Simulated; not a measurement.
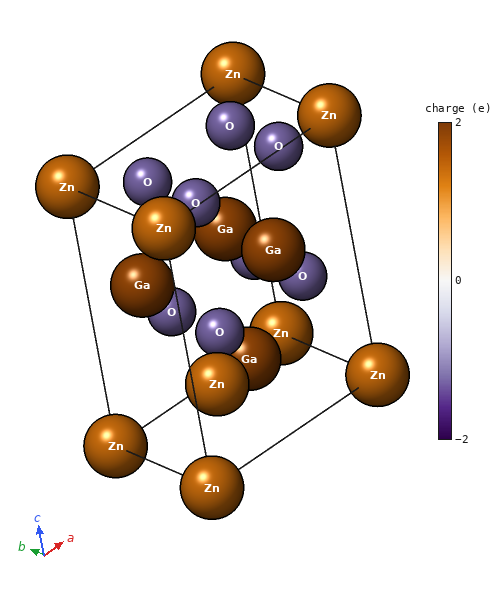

Drawn in the spheres-only manner and seen slightly off an axis. Lines trace the edges of the simulation cell. The atoms of this ZnGa2O4 cell are coloured by their Bader charge.

Computational set-up: DFT, PAW plane waves, r2SCAN, 500 eV cutoff, a 5×5×5 grid in reciprocal space, cold smearing of 0.018 eV, no spin polarisation. The pressure of the cell is -20 GPa.

### Give the charges by element.

Most positive: Ga; most negative: O. Charges: about Zn +1.4 e; Ga +1.8 e; O -1.3 e.

The geometry is that of a generated cell, made by putting these elements into a known structure type (the compound may or may not exist in this form), without relaxation. It was run through an electronic-structure code as a DFT input.

At this level of theory the cell isn't at rest (stretched, at -20 GPa and force components up to 2.5 eV/Å), so its distances can differ from those at equilibrium, the more so the softer the solid.

The run behind this (14 atoms in its input) took 1.9 min on one thread (processor not recorded). The program was a development build.
